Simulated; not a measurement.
## Rb on Al(111): change of the work function

Wanted: Δφ(θ) for Rb/Al(111), starting from the hcp site.

Main program and level: unnamed code; plane-wave DFT, PBE-D3(BJ), built-in PAW.

### Step 1. Set-up

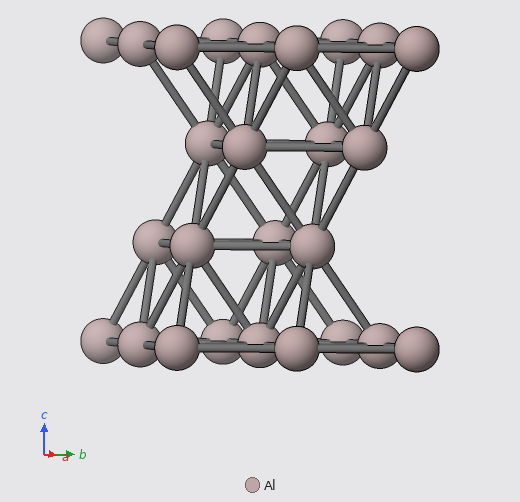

The starting structure, seen from the side, with the c axis up (aluminium light grey). 2×2×1 cells are drawn. Some periodic images of atoms are drawn too.

The cell holds 4 atoms: 4 Al. Its edges and angles: a = 2.864 Å, b = 2.864 Å, c = 25.015 Å, α = 90.0°, β = 90.0°, γ = 60.0°. Vacuum lies along c.

### Step 2. The clean slab

The bare slab comes first, as the zero from which every change is counted. The two lowest layers are held at bulk places and the upper ones relax. The dipole correction removes the false field that a one-sided slab makes across the periodic vacuum, so each face gets a flat vacuum level of its own.

The input, input.yaml:

```yaml
crystal:
  lattice:
    - [2.8637824638, 0.0, 0.0]
    - [1.4318912319, 2.4801083646, 0.0]
    - [0.0, 0.0, 25.0148057707]
  atoms:
    - { symbol: Al, position: [0.0, 0.0, 0.3597869231] }
    - { symbol: Al, position: [0.3333333333, 0.3333333333, 0.4532623077] }
    - { symbol: Al, position: [0.6666666667, 0.6666666667, 0.5467376923] }
    - { symbol: Al, position: [0.0, 0.0, 0.6402130769] }
kpoints:
  mp_grid: { grid: [12, 12, 1] }
hamiltonian:
  xc: pbe
  dispersion: d3bj
scf:
  occupations: { method: fermi_dirac, width: 0.1 }
  convergence: { dr2_threshold: 1.0e-08 }
efield:
  axis: 3
  dipole_correction: true
  ramp_position: 0.97
  ramp_width: 0.06
relax:
  f_tol: 0.02
  max_steps: 60
  constraints: [{ sites: [0, 1] }]
output:
  write_potential: true
  write_density: true
  volumetric_format: npy
```

The run is started by

```bash
$ dft run input.yaml --threads 4 --pin off --max-ram 6144MiB --backend cpu --events-out ev --progress --plain --runs-dir out
```

Numbers of over 12 decimals in the logs are rounded to 6 here.

Log:

```text
Engine: dft, x86_64-unknown-linux-gnu
Pseudopotentials: kind: paw
Pseudopotential: Al, paw, valence charge 3, recommended cutoff 420 eV (normal), Al.paw
Functional definition: PBE
  parameter kappa = 0.804
  parameter beta = 0.066725
  exchange = pbe_x(kappa = kappa, mu = beta*pi^2/3)
  correlation = pbe_c(beta = beta)
Crystal: 4 atoms, lattice volume = 177.667 Å³
Basis set: ecut = 420 eV, 3467 PW (Γ), exchange–correlation on 40×40×360 points (8 copies of the dense FFT grid, shifted against one another)
Bands: 10, of which v1, the nominal top of the filled ones, is band 6 counted from 1 (5 counted from 0)
Symmetry: 6 space group operations
k-points: 19 of 144 (time reversal used)
Non-local potential: Al, projectors of the file, l = 0: 2, l = 1: 2, l = 2: 1
PAW form: soft (Blöchl's): semilocal exchange-correlation on the pseudo side does not see the compensation charge
PAW one-centre angular grid: Al, 110 points (default); XC on 64 Gauss nodes
Initial density: superposition of atomic densities (neutral atoms: chi_scale 0, normalization atom), corrected by the library's trained network
Initial wavefunctions: pseudopotential atomic-orbital guess
Functional: x = pbe(κ = 0.804, μ = 0.219515), c = pbe(β = 0.066725)
SCF iter   1: F=—  HF=-2150.290107 eV  |F-HF|=—  |Δ(HF+E_count)|=         —  Δρ=1.37e-3  dr2=4.13e-2  ethr=1.77e-3  p=0.000 e·Å  D=3.75e-14 V/Å  ΔV_dip=-0.00 eV  dr2_dipole=1.23e-6  V_vac-E_F(+/−)=3.96/3.96 eV  ⟨swp⟩=8.2  Hψ=1709  notcnv=0
efield: sawtooth ramp at fractional position 0.9700 (set: `efield.ramp_position`, or a place that a band, a saddle search or an elastic batch's reference lends), width 0.0600; the density the first Hamiltonian is built on has a dipole p = 0.000 e·Å; the dipole correction subtracts the counter field D = 3.75e-14 V/Å, which shifts the + side's vacuum level by -0.00 eV against the − side's; the planar-averaged density in the ramp window peaks in size at 6.8e-6 e/Å³
preconditioner: auto → LDOS  [metal: Δε(μ)=0.035 eV  Ē_g=6.481 eV  σ=0.100 eV  W_gap=0.09  n_scr=12 (ndim 8)  ℏωp=9.7 eV  f_vac=0.517  D(μ)=1.93/eV (n_scr^D=10)  β→1.0]
SCF iter   2: F=—  HF=-2150.287704 eV  |F-HF|=—  |Δ(HF+E_count)|=   2.40e-3  Δρ=4.15e-4  dr2=5.50e-4  ethr=3.44e-4  p=-0.000 e·Å  D=-2.16e-5 V/Å  ΔV_dip=0.00 eV  dr2_dipole=9.76e-7  V_vac-E_F(+/−)=4.05/4.05 eV  ⟨swp⟩=1.4  Hψ=364  notcnv=0
SCF iter   3: F=—  HF=-2150.287822 eV  |F-HF|=—  |Δ(HF+E_count)|=   1.18e-4  Δρ=1.46e-4  dr2=1.74e-4  ethr=4.59e-6  p=-0.000 e·Å  D=-1.14e-5 V/Å  ΔV_dip=0.00 eV  dr2_dipole=2.69e-9  V_vac-E_F(+/−)=4.05/4.05 eV  ⟨swp⟩=2.3  Hψ=349  notcnv=0
SCF iter   4: F=—  HF=-2150.287817 eV  |F-HF|=—  |Δ(HF+E_count)|=   4.76e-6  Δρ=2.72e-5  dr2=6.01e-6  ethr=1.45e-6  p=-0.000 e·Å  D=-4.98e-6 V/Å  ΔV_dip=0.00 eV  dr2_dipole=2.17e-9  V_vac-E_F(+/−)=4.05/4.05 eV  ⟨swp⟩=2.6  Hψ=311  notcnv=0
SCF iter   5: F=—  HF=-2150.287764 eV  |F-HF|=—  |Δ(HF+E_count)|=   5.31e-5  Δρ=8.22e-6  dr2=2.22e-7  ethr=5.01e-8  p=-0.000 e·Å  D=-2.03e-6 V/Å  ΔV_dip=0.00 eV  dr2_dipole=6.68e-11  V_vac-E_F(+/−)=4.05/4.05 eV  ⟨swp⟩=2.3  Hψ=315  notcnv=0
SCF iter   6: F=—  HF=-2150.287764 eV  |F-HF|=—  |Δ(HF+E_count)|=   3.20e-7  Δρ=1.90e-6  dr2=2.67e-8  ethr=1.85e-9  p=-0.000 e·Å  D=-6.74e-7 V/Å  ΔV_dip=0.00 eV  dr2_dipole=2.03e-14  V_vac-E_F(+/−)=4.05/4.05 eV  ⟨swp⟩=2.4  Hψ=314  notcnv=0
SCF iter   7: F=-2150.287764 eV  HF=-2150.287764 eV  |F-HF|=4.12e-9  |Δ(HF+E_count)|=   1.70e-8  Δρ=3.92e-7  dr2=9.38e-10  ethr=8.33e-11  p=-0.000 e·Å  D=-6.17e-8 V/Å  ΔV_dip=0.00 eV  dr2_dipole=1.14e-14  V_vac-E_F(+/−)=4.05/4.05 eV  ⟨swp⟩=9.1  Hψ=1233  notcnv=0
SCF 1 converged in 7 iterations: F = -2150.287764 eV  dr2 = 9.38e-10
  greatest PAW one-centre occupation: 0.462 electrons in one spin orbital (limit 2), on the Al atom at site 0 (counted from 0), in its partial waves of l = 0
relax step   1: F+E_penalty+E_count = -2150.28776445 eV  Δ(F+E_penalty+E_count) = +0.000e0 eV  max|allowed force component| = 1.705e-1 eV/Å  Δτ_max = 0.0000 Å  (7 SCF iters, accepted)
Initial density: handed on by an earlier stage of this run
Initial wavefunctions: those handed on with the density
iter 1 solved again at ethr=1.35e-3 eV; its pass at ethr=3.10e-3 eV (dr2=1.61e-1 eV) is discarded
SCF iter   1: F=—  HF=-2150.316787 eV  |F-HF|=—  |Δ(HF+E_count)|=         —  Δρ=3.00e-3  dr2=1.64e-1  ethr=1.35e-3  p=-0.000 e·Å  D=-6.46e-8 V/Å  ΔV_dip=0.00 eV  dr2_dipole=1.26e-2  V_vac-E_F(+/−)=4.07/4.07 eV  ⟨swp⟩=1.2  Hψ=1417  notcnv=0
efield: sawtooth ramp at fractional position 0.9700 (set: `efield.ramp_position`, or a place that a band, a saddle search or an elastic batch's reference lends), width 0.0600; the density the first Hamiltonian is built on has a dipole p = -0.000 e·Å; the dipole correction subtracts the counter field D = -6.46e-8 V/Å, which shifts the + side's vacuum level by +0.00 eV against the − side's; the planar-averaged density in the ramp window peaks in size at 1.5e-7 e/Å³
preconditioner: auto → LDOS  [metal: Δε(μ)=0.093 eV  Ē_g=6.556 eV  σ=0.100 eV  W_gap=0.22  n_scr=12 (ndim 8)  ℏωp=9.7 eV  f_vac=0.528  D(μ)=1.82/eV (n_scr^D=10)  β→1.0]
SCF iter   2: F=—  HF=-2150.302310 eV  |F-HF|=—  |Δ(HF+E_count)|=   1.45e-2  Δρ=8.61e-4  dr2=5.31e-3  ethr=1.35e-3  p=0.000 e·Å  D=1.53e-4 V/Å  ΔV_dip=-0.00 eV  dr2_dipole=1.15e-3  V_vac-E_F(+/−)=4.00/4.00 eV  ⟨swp⟩=2.0  Hψ=248  notcnv=0
SCF iter   3: F=—  HF=-2150.302143 eV  |F-HF|=—  |Δ(HF+E_count)|=   1.68e-4  Δρ=3.27e-4  dr2=9.28e-4  ethr=4.43e-5  p=-0.000 e·Å  D=-3.76e-4 V/Å  ΔV_dip=0.01 eV  dr2_dipole=9.48e-6  V_vac-E_F(+/−)=3.99/3.98 eV  ⟨swp⟩=2.5  Hψ=341  notcnv=0
SCF iter   4: F=—  HF=-2150.302074 eV  |F-HF|=—  |Δ(HF+E_count)|=   6.86e-5  Δρ=5.75e-5  dr2=1.79e-5  ethr=7.73e-6  p=-0.000 e·Å  D=-2.75e-4 V/Å  ΔV_dip=0.01 eV  dr2_dipole=1.64e-7  V_vac-E_F(+/−)=3.99/3.98 eV  ⟨swp⟩=2.3  Hψ=285  notcnv=0
SCF iter   5: F=—  HF=-2150.302022 eV  |F-HF|=—  |Δ(HF+E_count)|=   5.17e-5  Δρ=2.05e-5  dr2=1.04e-6  ethr=1.49e-7  p=-0.000 e·Å  D=-3.55e-4 V/Å  ΔV_dip=0.01 eV  dr2_dipole=7.52e-8  V_vac-E_F(+/−)=3.99/3.98 eV  ⟨swp⟩=2.5  Hψ=329  notcnv=0
SCF iter   6: F=—  HF=-2150.302025 eV  |F-HF|=—  |Δ(HF+E_count)|=   2.30e-6  Δρ=4.70e-6  dr2=2.04e-7  ethr=8.70e-9  p=-0.000 e·Å  D=-4.18e-4 V/Å  ΔV_dip=0.01 eV  dr2_dipole=1.83e-8  V_vac-E_F(+/−)=3.99/3.98 eV  ⟨swp⟩=2.7  Hψ=317  notcnv=0
SCF iter   7: F=-2150.302025 eV  HF=-2150.302025 eV  |F-HF|=5.20e-9  |Δ(HF+E_count)|=   6.63e-8  Δρ=9.61e-7  dr2=7.76e-9  ethr=8.33e-11  p=-0.000 e·Å  D=-4.28e-4 V/Å  ΔV_dip=0.01 eV  dr2_dipole=3.83e-11  V_vac-E_F(+/−)=3.99/3.98 eV  ⟨swp⟩=8.4  Hψ=1413  notcnv=0
SCF 2 converged in 7 iterations: F = -2150.302025 eV  dr2 = 7.76e-9
  greatest PAW one-centre occupation: 0.463 electrons in one spin orbital (limit 2), on the Al atom at site 0 (counted from 0), in its partial waves of l = 0
relax step   2: F+E_penalty+E_count = -2150.30202486 eV  Δ(F+E_penalty+E_count) = -1.426e-2 eV  max|allowed force component| = 9.704e-2 eV/Å  Δτ_max = 0.1563 Å  (7 SCF iters, accepted)
SCF iter   1: F=—  HF=-2150.303377 eV  |F-HF|=—  |Δ(HF+E_count)|=         —  Δρ=4.83e-4  dr2=5.18e-3  ethr=2.31e-4  p=-0.000 e·Å  D=-4.28e-4 V/Å  ΔV_dip=0.01 eV  dr2_dipole=7.45e-4  V_vac-E_F(+/−)=3.98/3.97 eV  ⟨swp⟩=2.3  Hψ=676  notcnv=0
efield: sawtooth ramp at fractional position 0.9700 (set: `efield.ramp_position`, or a place that a band, a saddle search or an elastic batch's reference lends), width 0.0600; the density the first Hamiltonian is built on has a dipole p = -0.000 e·Å; the dipole correction subtracts the counter field D = -4.28e-4 V/Å, which shifts the + side's vacuum level by +0.01 eV against the − side's; the planar-averaged density in the ramp window peaks in size at 2.0e-7 e/Å³
preconditioner: auto → LDOS  [metal: Δε(μ)=0.029 eV  Ē_g=6.523 eV  σ=0.100 eV  W_gap=0.07  n_scr=12 (ndim 8)  ℏωp=9.7 eV  f_vac=0.522  D(μ)=1.87/eV (n_scr^D=10)  β→1.0]
SCF iter   2: F=—  HF=-2150.302969 eV  |F-HF|=—  |Δ(HF+E_count)|=   4.08e-4  Δρ=2.04e-4  dr2=2.30e-4  ethr=4.32e-5  p=-0.000 e·Å  D=-4.22e-4 V/Å  ΔV_dip=0.01 eV  dr2_dipole=2.11e-5  V_vac-E_F(+/−)=3.99/3.98 eV  ⟨swp⟩=1.4  Hψ=356  notcnv=0
SCF iter   3: F=—  HF=-2150.302928 eV  |F-HF|=—  |Δ(HF+E_count)|=   4.06e-5  Δρ=7.96e-5  dr2=5.87e-5  ethr=1.91e-6  p=-0.001 e·Å  D=-5.26e-4 V/Å  ΔV_dip=0.01 eV  dr2_dipole=3.33e-6  V_vac-E_F(+/−)=3.99/3.98 eV  ⟨swp⟩=3.1  Hψ=412  notcnv=0
SCF iter   4: F=—  HF=-2150.302884 eV  |F-HF|=—  |Δ(HF+E_count)|=   4.38e-5  Δρ=2.63e-5  dr2=7.50e-6  ethr=4.89e-7  p=-0.001 e·Å  D=-5.30e-4 V/Å  ΔV_dip=0.01 eV  dr2_dipole=3.18e-7  V_vac-E_F(+/−)=3.99/3.98 eV  ⟨swp⟩=1.6  Hψ=242  notcnv=0
SCF iter   5: F=—  HF=-2150.302884 eV  |F-HF|=—  |Δ(HF+E_count)|=   2.46e-7  Δρ=3.85e-6  dr2=1.54e-7  ethr=6.25e-8  p=-0.001 e·Å  D=-5.29e-4 V/Å  ΔV_dip=0.01 eV  dr2_dipole=7.20e-9  V_vac-E_F(+/−)=3.99/3.98 eV  ⟨swp⟩=2.4  Hψ=268  notcnv=0
SCF iter   6: F=-2150.302884 eV  HF=-2150.302884 eV  |F-HF|=2.07e-9  |Δ(HF+E_count)|=   9.51e-8  Δρ=6.22e-7  dr2=4.22e-9  ethr=8.33e-11  p=-0.001 e·Å  D=-5.30e-4 V/Å  ΔV_dip=0.01 eV  dr2_dipole=1.75e-10  V_vac-E_F(+/−)=4.00/3.98 eV  ⟨swp⟩=8.3  Hψ=1455  notcnv=0
SCF 3 converged in 6 iterations: F = -2150.302884 eV  dr2 = 4.22e-9
relax step   3: F+E_penalty+E_count = -2150.30288432 eV  Δ(F+E_penalty+E_count) = -8.595e-4 eV  max|allowed force component| = 1.163e-2 eV/Å  Δτ_max = 0.0222 Å  (6 SCF iters, accepted)
NSCF: frozen V_eff on 19 k-points
the band table was solved once a step of the walk had ended and its energy, with any forces and stress, was formed, with the checks that follow a solve (2099 applications of the Hamiltonian). They found nothing against the state; the energy, forces and stress were not computed again (output.eigenvalues in the input reference)
SCF converged after 6 iterations
Free energy (F): -2150.302884 eV
Harris-Foulkes:  -2150.302884 eV  (|F-HF|=2.07e-9)
Internal energy: -2150.241829 eV  (E = F + TS)
E sigma→0 (E₀):  -2150.272357 eV
Entropy (-TS):   -0.061055 eV (-15.264 meV/atom)
Fermi energy:    0.495071 eV
Dipole field:    D = -0.000549 V/Å  (p = -0.000539 e·Å, saw-weighted, corrected)
Work function:   Φ+ = 3.9955 eV   Φ− = 3.9817 eV
Levels:          The Fermi level and band energies are counted from a zero that moves with the ramp; work functions are not
--- Per-component energies (eV) ---
  E_band       = -44.650012
  E_kinetic    = 88.145380
  E_local      = -3058.788289  (includes V_loc(G=0)·N_el)
  E_nonlocal   = 41.807442
  E_hartree    = 1506.051152
  E_xc         = -157.070431
  E_vxc        = -113.297407  (∫ρ·V_xc dr)
  E_paw        = -1869.303413  (= ΣΔE_a)
  E_vpaw       = -14.621380  (= ΣTr[D̂ρ^β])
  E_aug_tail   = -0.000009  (compensation charges beyond the density's cutoff)
  E_efield     = 0.000000  (sawtooth field / dipole correction)
  E_vefield    = -0.000399  (∫n·V_field dr)
  E_ewald      = 1299.941945
  E_disp       = -1.025607  (pairwise vdW)
  E_smearing   = -0.061055  (= −TS)
  E_closure    = -0.000000  (closes the sum)
  Σ components = -2150.302884   (vs F -2150.302884, Δ=0.00e0)
--- Forces (eV/Å), atoms counted from 1 ---
  atom   1  Al     0.00000000     0.00000000     0.11597970
  atom   2  Al    -0.00000000     0.00000000    -0.11385814
  atom   3  Al    -0.00000000    -0.00000000    -0.01162577
  atom   4  Al     0.00000000    -0.00000000     0.00950302
  max |Σ_I F_I| component: 1.19e-6 eV/Å
--- Band table (eV; the first three rows and the last of 19) ---
  k-point 0: bands = ["-10.4046", "-9.2489", "-7.6327", "-5.2794", "-2.8493", "0.1471", "2.6733", "4.0422", "4.4416", "5.4641"]
  k-point 1: bands = ["-10.2380", "-9.0832", "-7.4683", "-5.1154", "-2.6932", "0.3024", "2.8284", "4.2055", "4.6076", "5.6247"]
  k-point 2: bands = ["-9.7396", "-8.5875", "-6.9766", "-4.6253", "-2.2254", "0.7608", "3.2699", "4.6660", "5.0810", "5.5828"]
  k-point 18: bands = ["-2.6889", "-2.6174", "-2.6127", "-1.6453", "-1.6077", "-1.4947", "-0.1821", "-0.1794", "0.8245", "2.4123"]
--- Relaxed structure (3 steps of the walk, 3 accepted, 0 SCFs on fresh bases) ---
  F+E_penalty+E_count = -2150.30288432 eV   max|allowed force component| = 1.163e-2 eV/Å
  atoms:
    - { symbol: Al, position: [0.0, 0.0, 0.3597869231] }
    - { symbol: Al, position: [0.333333, 0.333333, 0.453262] }
    - { symbol: Al, position: [0.666667, 0.666667, 0.542788] }
    - { symbol: Al, position: [0, 0, 0.634480] }
```

Run time: 1.9 s. Hardware: 4 threads of Intel Xeon 6975P-C (Granite Rapids), shared host; peak memory 0.46 GiB.

Step by step:

```csv
step,energy less that of the first step (eV),largest force component (eV/Å)
1,0.0000,0.1705
2,-0.0143,0.0970
3,-0.0151,0.0116
```

The run keeps the 6 symmetry operations that it works with, so distortions that break them were not tested.

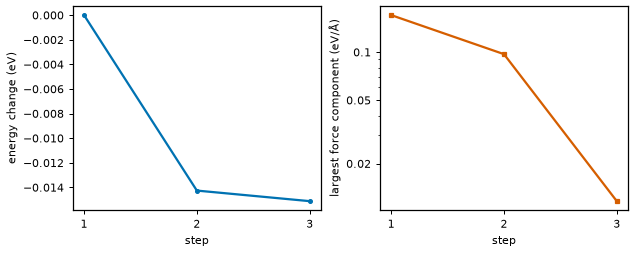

Energy and largest force along the relaxation.

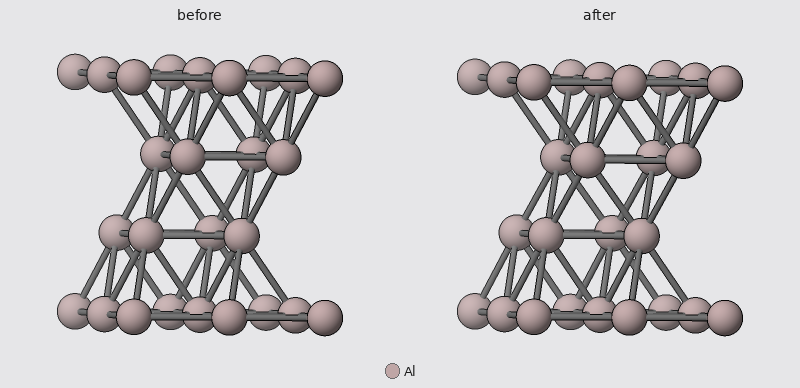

The structure before and after the relaxation, drawn at the same scale.

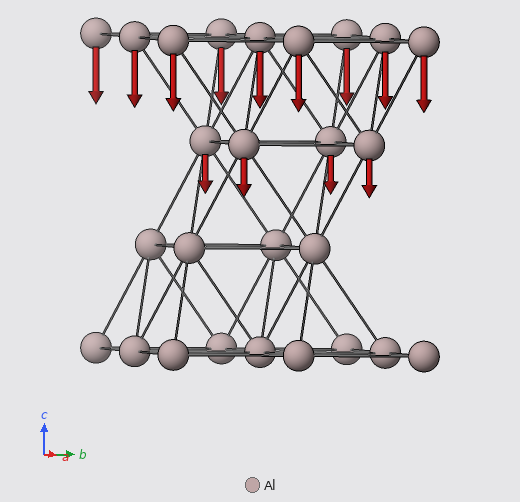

Displacements in the relaxation, exaggerated; the longest in the cell stands for 0.14 Å. 2×2×1 cells are drawn. Some periodic images of atoms are drawn too.

The atoms that moved most (Å):

```csv
atom,dx,dy,dz,length
Al4,0.000,0.000,-0.143,0.143
Al3,0.000,0.000,-0.099,0.099
```

This step gave:

```yaml
energy_at_zero_smearing: -2150.2724 eV
work_function_upper_face: 3.995 eV
dipole_along_the_normal: -5.39e-4 e·Å
```

Running mean over 2.338 Å of the planar mean; the ramp of the sawtooth is left out. Table of electron's electrostatic potential energy less the Fermi level by z:

```csv
z (Å),electron's electrostatic potential energy less the Fermi level (eV)
4,3.98
6,3.89
8,-1.39
10,-4.59
12,-4.96
14,-4.74
16,-4.31
18,3.18
20,3.99
```

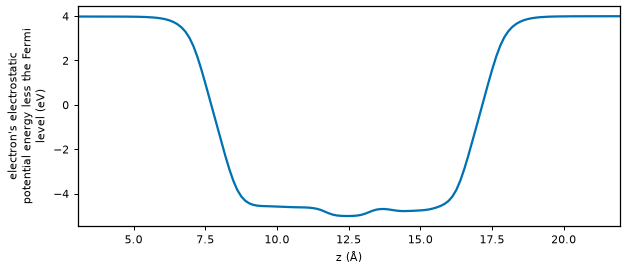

Electron's electrostatic potential energy less the Fermi level, plotted against z.

The relaxation took 3 steps and lowered the energy by 0.015 eV; the largest force on the free atoms ends at 0.012 eV/Å.

The work function of the upper face is 4.00 eV.

[end of part 1 of 6]

[Logs are printed without paths, hosts, clocks, repeated set-up lines and the standing remarks that a program may print on its own settings, such as how far it seeks lower states.]

[Hosts, paths, dates, database ids (printed as entryN), source tags and the programs' standing remarks are cut or masked in the printed files.]

[Maps of the electrostatic potential energy from the program leave out the sawtooth potential of an applied field or a dipole correction, so their vacuum need not be flat; planar profiles and work functions include it.]
